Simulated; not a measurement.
System: ZnS, space group F-43m (No. 216) (cell built by us, not taken from a database).

Input file:
```
crystal:
  lattice:
    - [0.0, 2.7217141319, 2.7217141319]
    - [2.7217141319, 0.0, 2.7217141319]
    - [2.7217141319, 2.7217141319, 0.0]
  atoms:
    - { symbol: Zn, position: [0.25, 0.25, 0.25] }
    - { symbol: S, position: [0.0, 0.0, 0.0] }
basis:
  ecutwfc: 420
kpoints:
  mp_grid: { grid: [8, 8, 8] }
hamiltonian:
  xc: pbe
scf:
  occupations: { method: fixed }
output:
  forces: true
  stress: true
  eigenvalues: true
  polarization: {}
elastic:
  mode: relaxed_ion
  stencil: two_point
```

Launched with:
```bash
dft run input.yaml --threads 1 --pin off --max-ram 2560MiB --backend cpu --events-out ev --progress --plain --runs-dir out
```

How it was computed, with an electronic-structure code: proper piezoelectric stress tensor of an insulator from Berry phases at small strains, Voigt columns xx yy zz yz xz xy, Cartesian axes of the cell vectors; plane waves with PAW datasets, Γ-centred k mesh. Level: PBE, no spin polarisation.

wave cutoff 420 eV; k mesh 8×8×8; occupations fixed; pressure 0 GPa; ions relaxed; strain amplitude 0.002.

What does the calculation give for the piezoelectric tensor e in Voigt notation?

The largest components, equal in size at 0.041 C/m², are e14, e25 and e36. Three components exceed 1 % of the largest: e14 = −0.041, e25 = −0.041, e36 = −0.041 C/m².

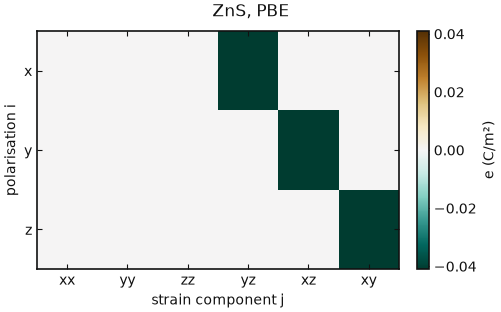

Time and hardware: the PBE elastic-constant run behind this (2 atoms in its input) took 60 s on one thread of Intel Xeon at 2.7 GHz, with a peak memory of 0.44 GiB. The host was shared, so the time is rough. The program was a development build.
